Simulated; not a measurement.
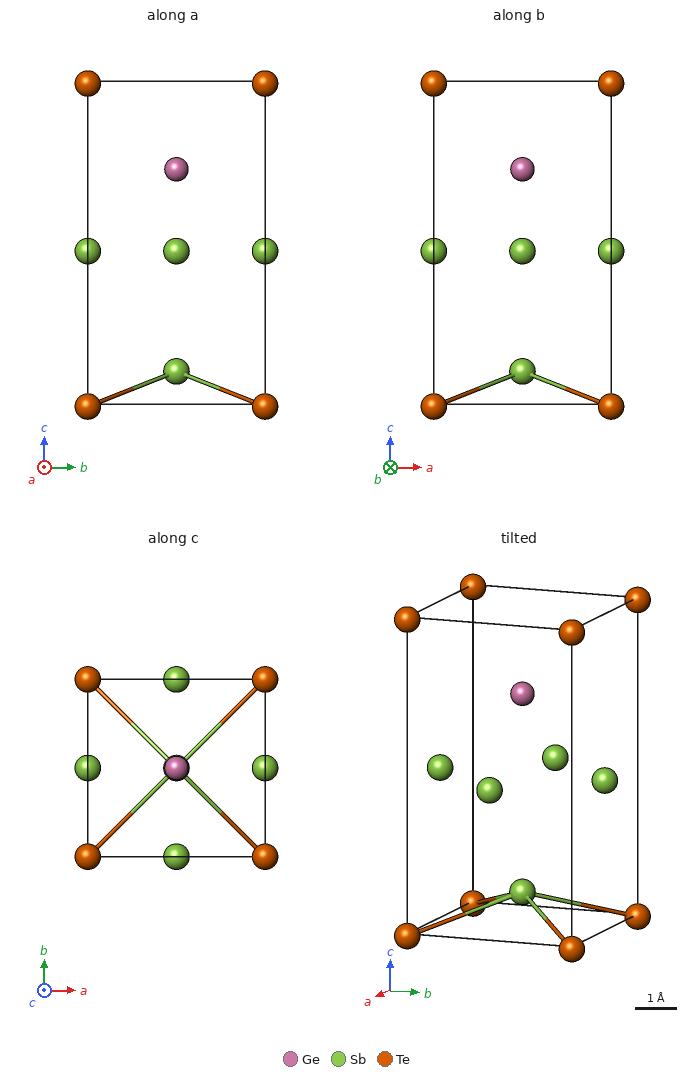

View along the a axis, along the b axis, along the c axis and slightly off an axis, drawn as a ball-and-stick model. Lines trace the edges of the conventional unit cell.

Lattice parameters: a = 4.3330 Å, b = 4.3330 Å, c = 7.8940 Å, α = 90.000°, β = 90.000°, γ = 90.000°.

Set out the cell and atoms as a CIF in P1 with every atom of the cell, with free fractional coordinates to two decimals.

Answer.
```cif
data_structure
_symmetry_space_group_name_H-M 'P 1'
_symmetry_Int_Tables_number 1
_cell_length_a 4.3330
_cell_length_b 4.3330
_cell_length_c 7.8940
_cell_angle_alpha 90.000
_cell_angle_beta 90.000
_cell_angle_gamma 90.000
_cell_volume 148.21
loop_
_atom_site_label
_atom_site_type_symbol
_atom_site_fract_x
_atom_site_fract_y
_atom_site_fract_z
_atom_site_occupancy
Ge1 Ge 0.50 0.50 0.73 1
Sb1 Sb 0.50 0.50 0.10 1
Sb2 Sb 0.00 0.50 0.47 1
Sb3 Sb 0.50 0.00 0.47 1
Te1 Te 0.00 0.00 0.99 1
```

Source of the structure: a structure type filled with these elements by a generator (whether the compound takes this form wasn't checked). This is the structure after a relaxation with DFT PBE, scalar-relativistic, plane waves, PAW.

Run time: the PBE cell relaxation behind this (5 atoms in its input) took 5 min on one thread of Intel Xeon at 2.7 GHz, with a peak memory of 0.7 GiB. Launch command: `dft run input.yaml --threads 1 --pin off --max-ram 2560MiB --backend cpu --events-out ev --progress --plain --runs-dir out`. The host was shared, so the time is rough. The program was a development build.
